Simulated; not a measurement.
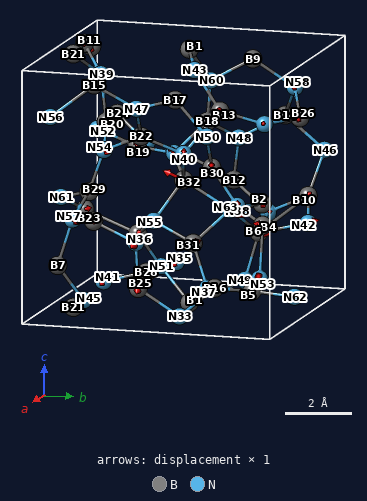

A relaxation of an amorphous cell of composition B$_{32}$N$_{32}$. The starting structure is drawn; red arrows show the displacements, at their true length.

The picture is a ball-and-stick view of the cell of the calculation (origin shifted), seen slightly off an axis.

The calculation used DFT, PBEsol, PAW, plane waves. Set-up: plane-wave cutoff 420 eV; k-point mesh 1 × 1 × 1; no spin polarisation; atoms relaxed in a fixed cell; force threshold 0.03 eV/Å; at most 80 steps.

> Which element moves most?

Boron: up to 0.73 Å, against 0.52 Å for nitrogen.

> Describe the change and its energy.

A B atom moves most: 0.73 Å along [1 −2 1]. By element the largest moves are B 0.73 Å, N 0.52 Å. The lattice vectors keep their values. Among the contacts that change: B–N 1.686 → 2.903 Å, B–N 2.739 → 1.738 Å, B–N 1.781 → 2.359 Å, B–N 1.832 → 2.368 Å. New near contacts form: B–N (2.74 → 1.74 Å). Near contacts open: B–N (1.69 → 2.90 Å), B–N (1.78 → 2.36 Å). Bond angles that change, for instance: B–N–B 84.2° → 115.7°, B–N–B 115.6° → 88.5°, N–B–N 104.1° → 121.7°. The energy falls by 85.7 meV per atom in 18 geometry steps. The largest force component goes from 3.7 to 0.03 eV/Å.

Limits of the set-up: the periodic images lie only 7.9 Å apart, so the values are limited by the cell's size.

Run time: the PBEsol relaxation behind this (64 atoms in its input) needed 35 s (wall time) on 7 threads of Arm Neoverse V2. Launch command: `dft run in.yaml --threads 7 --pin off --max-ram 13300MiB --runs-dir r --events-out ev --progress --plain`. The host was shared with other jobs. The program was a development build.
